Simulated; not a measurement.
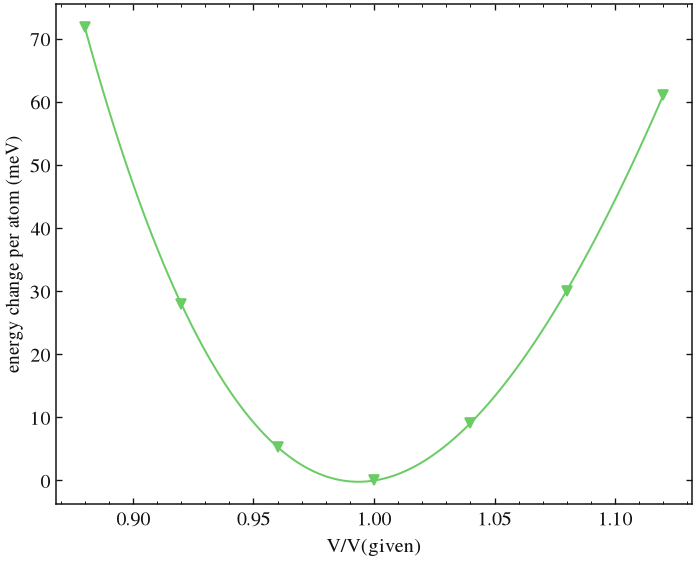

The picture above shows the energy change per atom against V/V(given) for Ti, space group Pm-3m (No. 221).

Starting cell:
```cif
data_structure
_symmetry_space_group_name_H-M 'P 1'
_symmetry_Int_Tables_number 1
_cell_length_a 2.6313
_cell_length_b 2.6313
_cell_length_c 2.6313
_cell_angle_alpha 90.000
_cell_angle_beta 90.000
_cell_angle_gamma 90.000
_cell_volume 18.22
loop_
_atom_site_label
_atom_site_type_symbol
_atom_site_fract_x
_atom_site_fract_y
_atom_site_fract_z
_atom_site_occupancy
Ti1 Ti 0.00000 0.00000 0.00000 1
```

Calculation: plane-wave DFT, scalar-relativistic PAW made under PBE with cores redone for the functional, no dispersion; the given relaxed cell is scaled uniformly, energy at zero smearing counts from the unscaled cell, pressure at the given Fermi-Dirac smearing is positive in compression. Level: r2SCAN, no spin polarisation.

| setting | value |
| --- | --- |
| wave cutoff | 500 eV |
| smearing width | 0.1 eV |
| k mesh | 13×13×13 |

V(given) is 18.22 Å³/atom.

From this curve and the settings, what does the calculation give for the pressure at the same points?

The pressure falls from 12.42 GPa at V/V(given) 0.88 to −7.59 GPa at 1.12, and changes sign near 1.00.

```json
{"V/V(given)": "0.88", "pressure (GPa)": "12.42"}
{"V/V(given)": "0.92", "pressure (GPa)": "7.36"}
{"V/V(given)": "0.96", "pressure (GPa)": "3.18"}
{"V/V(given)": "1.00", "pressure (GPa)": "-0.28"}
{"V/V(given)": "1.04", "pressure (GPa)": "-3.17"}
{"V/V(given)": "1.08", "pressure (GPa)": "-5.58"}
{"V/V(given)": "1.12", "pressure (GPa)": "-7.59"}
```

Cost: 7 timed runs behind this (r2SCAN equation of state) took 3 to 5.9 s of wall time each (median 3.9 s), on one thread of Intel Xeon Platinum 8259CL (Skylake/Cascade Lake). Launch command: `dft run input.yaml --threads 1 --pin off --max-ram 3584MiB --backend cpu --events-out ev --progress --plain --runs-dir out`. The hosts were shared with other jobs. The program was a development build.
